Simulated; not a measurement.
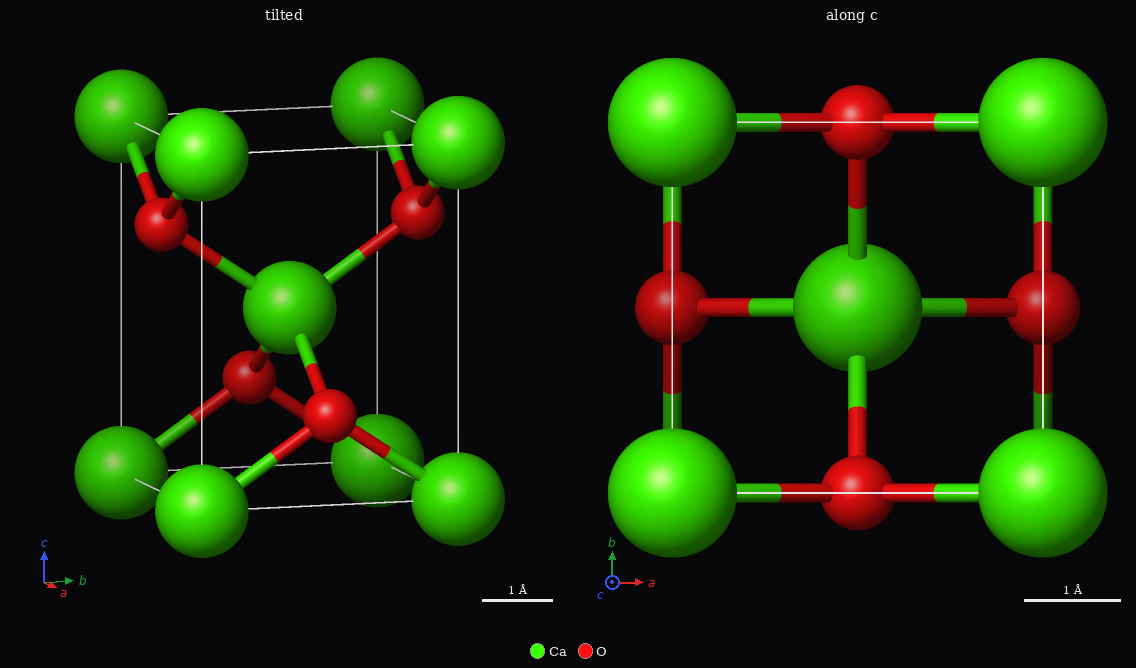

Ball-and-stick drawing of the structure, looking slightly off an axis and along the c axis. The frame is the conventional unit cell; atoms at its boundary are shown with their periodic copies.

CaO, space group I-4m2 (No. 119), a = 3.885 Å, b = 3.885 Å, c = 5.213 Å, α = 90.00°, β = 90.00°, γ = 90.00°. Source of the structure: a structure type filled with these elements by a generator (whether the compound takes this form wasn't checked). The cell was then strained or its atoms displaced on purpose. It was the input of a calculation with the program.

This one geometry was computed with an electronic-structure code (DFT, plane waves, PAW) at three levels of theory: r2SCAN, PBE and HSE06. It was relaxed with r2SCAN and then strained.

How does the band gap change with the level of theory?

PBE: a gap of 2.93 eV, indirect; r2SCAN: a gap of 3.35 eV, indirect; HSE06: a gap of 4.27 eV, indirect.

Collect the results in a table.

| level | cutoff (eV) | k-mesh of the run's cell | gap (eV) | pressure (GPa) |
| --- | --- | --- | --- | --- |
| r2SCAN | 500 | 8×8×8 | 3.35 | -7.1 |
| PBE | 420 | 8×8×8 | 2.93 | -5.6 |
| HSE06 | 420 | 6×6×6 | 4.27 | -7.0 |

Gaps are taken on the k-mesh or band path of each run.

Wall time of the runs with 2 atoms in the input: PBE single point, 1.1 s; r2SCAN single point, 2.5 s; HSE06 single point, 20 s. They ran on 4 threads (processor not recorded). The times give a sense of scale, and aren't a controlled comparison. The program was a development build.
